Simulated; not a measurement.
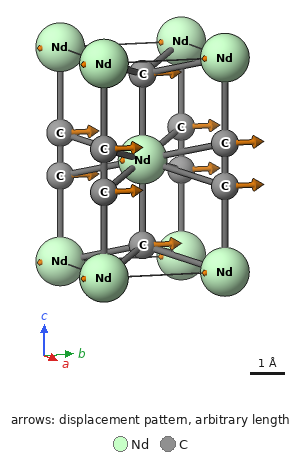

The lowest optical mode of crystalline NdC2 (a generated structure), space group I4/mmm (No. 139), at the zone centre. Displacements are drawn as orange arrows; their common scale and sign are arbitrary. Style: ball-and-stick. Shown: the conventional cell (2 times the calculation's cell), slightly off an axis. Lengths and directions refer to the drawn axes.

Theory: DFT PBE, scalar-relativistic, plane waves, PAW; 4f electrons in the core of a trivalent norm-conserving potential.

The input:
```yaml
crystal:
  lattice:
    - [-1.9214648667, 1.9214648667, 3.2300243491]
    - [1.9214648667, -1.9214648667, 3.2300243491]
    - [1.9214648667, 1.9214648667, -3.2300243491]
  atoms:
    - { symbol: Nd, position: [0.0, 0.0, 0.0] }
    - { symbol: C, position: [0.600268209, 0.600268209, 0.0] }
    - { symbol: C, position: [0.399731791, 0.399731791, 0.0] }
basis:
  ecutwfc: 660
kpoints:
  mp_grid: { grid: [16, 16, 16] }
hamiltonian:
  xc: pbe
  pseudopotentials:
    kind: paw
    paw: { Nd: "pseudopotentials/pbe/nc/lanthanide_3plus/Nd.nc.paw" }
scf:
  occupations: { method: fermi_dirac, width: 0.15 }
output:
  eigenvalues: true
phonons:
  method: dfpt
  eigenvectors: true
```

Command:
```bash
dft run input.yaml --threads 1 --pin off --max-ram 2560MiB --backend cpu --events-out ev --progress --plain --runs-dir out
```

The frequencies depend somewhat on the k-mesh and the smearing.

Q: Is this crystal at a minimum with respect to the drawn distortion?

A: Yes: this softest mode has a real frequency, and so have all others here. That speaks for this wave vector alone: the rest of the zone wasn't checked in this run. This is the E_u mode (doubly degenerate; one member of the set is drawn) at 35.8 meV, the lowest optical level, infrared-active by symmetry. The C sublattice moves against the Nd sublattice, along b; the kinetic energy is shared as C 86 %, Nd 14 %. The crystal is a metal, so free carriers screen the infrared response.

Time and hardware: the PBE phonon run behind this took 9 min of wall time on one thread of Arm Neoverse V2, with a peak memory of 1.9 GiB. The host was shared, so the time is rough. The program was a development build.
